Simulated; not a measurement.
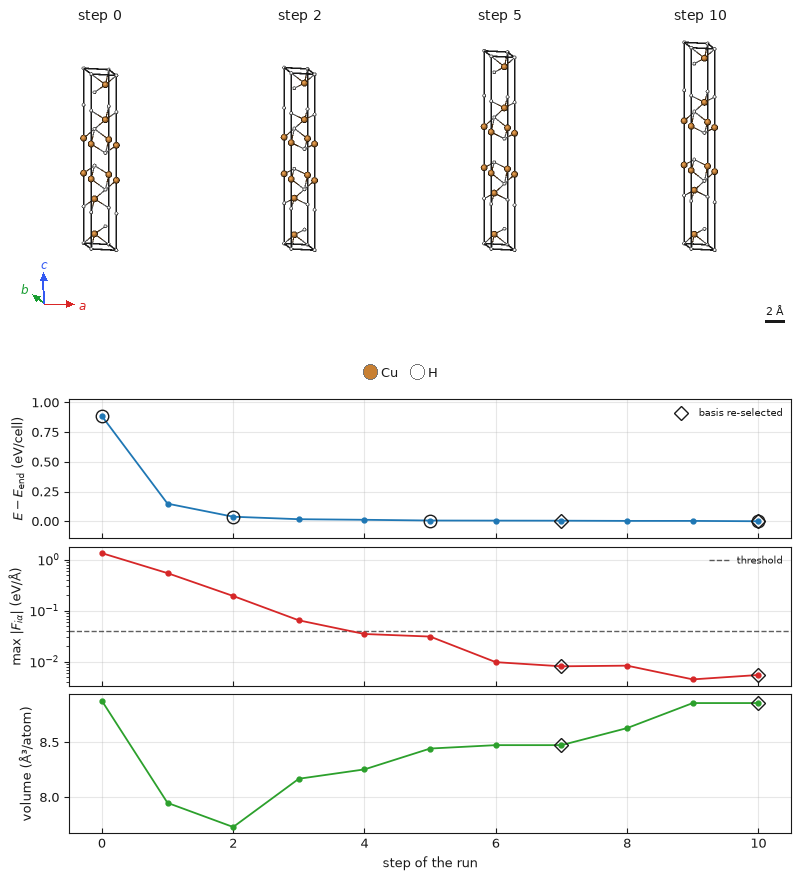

Frames of a relaxation of crystalline Cu2H3 (built on the tetradymite_166 type) (coarse preliminary run), marked on the history of the run. Style: ball-and-stick. Shown: the conventional cell (3 times the calculation's cell), slightly off an axis. Lengths and directions refer to the drawn axes.

Case: tetradymite type (R-3m, No. 166).

All numbers below come from DFT PBE, scalar-relativistic, plane waves, PAW.

The input:
```yaml
crystal:
  lattice:
    - [1.4034455178, 0.8102796475, 6.5056818805]
    - [-1.4034455178, 0.8102796475, 6.5056818805]
    - [0.0, -1.6205592949, 6.5056818805]
  atoms:
    - { symbol: Cu, position: [0.4, 0.4, 0.4] }
    - { symbol: Cu, position: [0.6, 0.6, 0.6] }
    - { symbol: H, position: [0.0, 0.0, 0.0] }
    - { symbol: H, position: [0.2095, 0.2095, 0.2095] }
    - { symbol: H, position: [0.7905, 0.7905, 0.7905] }
basis:
  ecutwfc: 420
kpoints:
  mp_grid: { grid: [6, 6, 6] }
hamiltonian:
  xc: pbe
scf:
  occupations: { method: gaussian, width: 0.1 }
  lower_state_search: "off"
output:
  forces: true
  stress: true
  eigenvalues: true
relax:
  adjacent_minimum: "off"
  f_tol: 0.04
  max_steps: 70
  cell: { stress_tol: 0.4 }
```

Launched with:
```bash
dft run input.yaml --threads 1 --pin off --max-ram 2560MiB --backend cpu --events-out ev --progress --plain --runs-dir out
```

Describe the path.

Answer. After 8 accepted moves (10 points after the start) the energy has fallen by 0.886 eV per cell of the calculation. The largest force component goes from 1.3 to 0.0055 eV/Å. Pressure: −16.80 GPa at the start and 0.15 GPa at the end. At 2 points the geometry stayed and the basis and grid were re-selected for the new cell (energy shift of 2.8 meV per cell of the calculation at most each time). The largest moves relative to the cell, 0.65 Å, are those of H4 and H5. H5 goes along −c. By element the largest moves are H 0.65 Å, Cu 0.22 Å. The drawn cell changes as follows: a = b 2.807 → 2.614 Å (−6.9 %), c 19.517 → 22.459 Å (+15.1 %); the volume changes by −0.2 %. Some distances before and after: Cu1–H5 1.968 → 1.734 Å, Cu1–Cu1 2.807 → 2.614 Å, Cu1–H3 2.078 → 1.980 Å. Bond angles that change, for instance: Cu2–H4–Cu2 91.0° → 97.8°, H4–Cu2–H4 91.0° → 97.8°. The space group stays R-3m (No. 166). The run took 13 s on 1 thread of Intel(R) Xeon(R) 6975P-C (Granite Rapids), with other jobs on the host, peak memory 0.37 GiB. Energy changes below include the shifts from bases selected anew. From step 0 to 2: H atoms move most (0.39 Å), volume −12.9 %, energy −0.848 eV per cell of the calculation. From step 2 to 5: H atoms move most (0.09 Å), volume +9.2 %, energy −32.0 meV per cell of the calculation. From step 5 to 10: H atoms move most (0.11 Å), volume +4.9 %, energy −6.0 meV per cell of the calculation.

```tsv
step	E − E(0), meV/atom	largest force component, eV/Å	pressure, GPa	volume, Å³/atom	note
0	0.00	1.3388	-16.80	8.878	
1	-147.52	0.5427	-6.46	7.948	
2	-169.54	0.1934	4.26	7.728	
3	-173.72	0.0644	-0.17	8.168	
4	-174.72	0.0348	-0.09	8.253	
5	-175.95	0.0310	0.19	8.443	
6	-176.11	0.0098	0.06	8.474	
7	-176.24	0.0081	0.17	8.474	same geometry, new basis
8	-176.58	0.0083	0.20	8.629	
9	-176.59	0.0045	0.11	8.857	
10	-177.16	0.0055	0.15	8.857	same geometry, new basis
```
